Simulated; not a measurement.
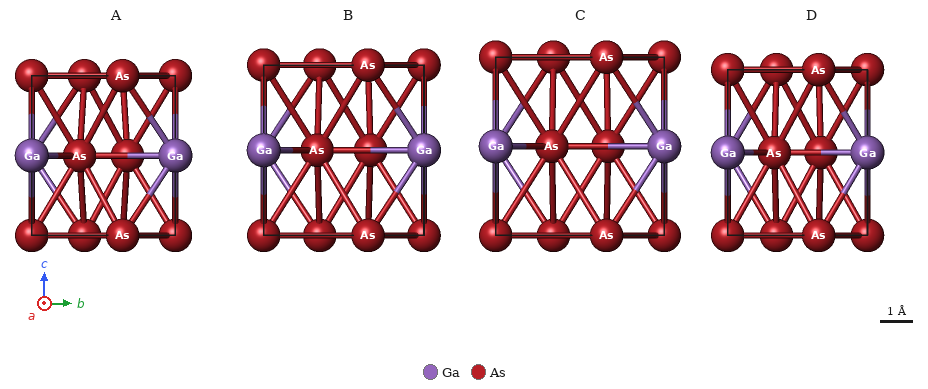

4 geometries from one relaxation of crystalline GaAs$_{5}$ (a generated structure, set up in P-62m) (coarse preliminary run), in shuffled order. A ball-and-stick model of the cell of the calculation, seen along the a axis.

These are results of an electronic-structure code, DFT PBE, scalar-relativistic, plane waves, PAW, not measurements. (plane-wave cutoff 420 eV; k-point mesh 3 × 3 × 4; occupations gaussian; smearing width 0.1 eV; no spin polarisation; cell and atoms relaxed; force threshold 0.04 eV/Å; at most 70 steps)

Q: Put them in the order of the run, from the start to the converged end.

A: C, B, A, D. They are steps 0, 1, 3, 9, at +668 meV per atom, +360 meV per atom, +19.8 meV per atom relative to the last. Over 7 accepted moves (9 points after the start) the energy falls by 668 meV per atom. The largest force component goes from 0.38 to 0.015 eV/Å. The pressure goes from −11.76 to −0.05 GPa. The line search rejected the trial step at point 4 of the run, counted from 0. At 1 point the geometry stayed and the basis and grid were re-selected for the new cell (energy shift of 0.8 meV per atom at most each time). The largest moves relative to the cell, 0.035 Å, are those of As atoms. Ga stays in place. The drawn cell changes as follows: a = b 6.132 → 5.085 Å (−17.1 %), c 5.619 → 5.224 Å (−7.0 %); the volume changes by −36.1 %. Among the contacts that change: As–As 3.493 → 2.868 Å, As–As 3.541 → 2.936 Å, As–Ga 3.541 → 2.936 Å, As–As 3.637 → 3.077 Å. The space group stays P-62m (No. 189).

Timing: the PBE cell relaxation behind this (6 atoms in its input) took 83 s of wall time on one thread of Intel Xeon Platinum 8259CL (Skylake/Cascade Lake), with a peak memory of 0.49 GiB. Command: `dft run input.yaml --threads 1 --pin off --max-ram 2560MiB --backend cpu --events-out ev --progress --plain --runs-dir out`. The host was shared with other jobs. The program was a development build.
